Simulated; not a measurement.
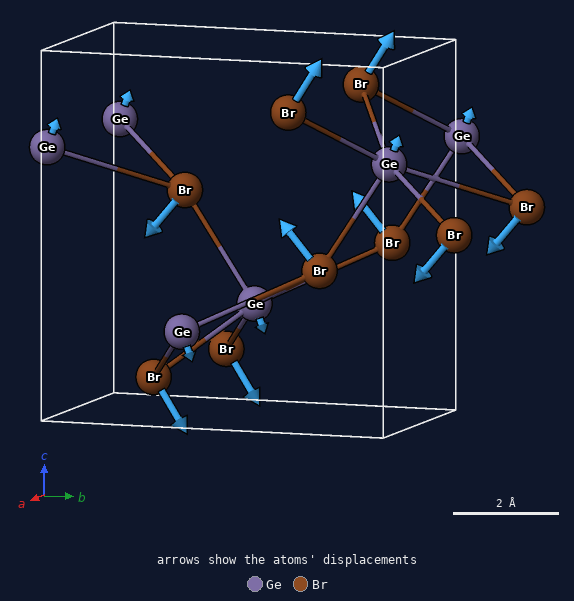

The lowest optical mode of a crystal of GeBr₂ (a generated structure), space group P2₁ (No. 4), at the zone centre. The blue arrows give the relative displacements of the atoms. Style: ball-and-stick. Shown: the cell of the calculation, slightly off an axis.

These are results of an electronic-structure code, DFT PBE, scalar-relativistic, plane waves, PAW, not measurements. Settings: plane-wave cutoff 420 eV; k-point mesh 8 × 4 × 4; occupations fixed; no spin polarisation.

Frequencies are those without the non-analytic (LO–TO) term.

Is this crystal at a minimum with respect to the drawn distortion?

Answer. Yes: this softest mode has a real frequency, and so have all others here. That speaks for this wave vector alone: the rest of the zone isn't judged here. This is the A mode at 27 cm⁻¹, the lowest optical level, infrared- and Raman-active by symmetry. It mainly bends the Br–Ge bonds; the kinetic energy is shared as Br 95 %, Ge 5 %. Its infrared intensity is 0.097 (D/Å)²/amu.

Cost: the PBE phonon run behind this needed 12 min on one thread of Intel Xeon 6975P-C (Granite Rapids), with a peak memory of 2.2 GiB. Launch command: `dft run input.yaml --threads 1 --pin off --max-ram 2560MiB --backend cpu --events-out ev --progress --plain --runs-dir out`. The host was shared, and the program was a development build.
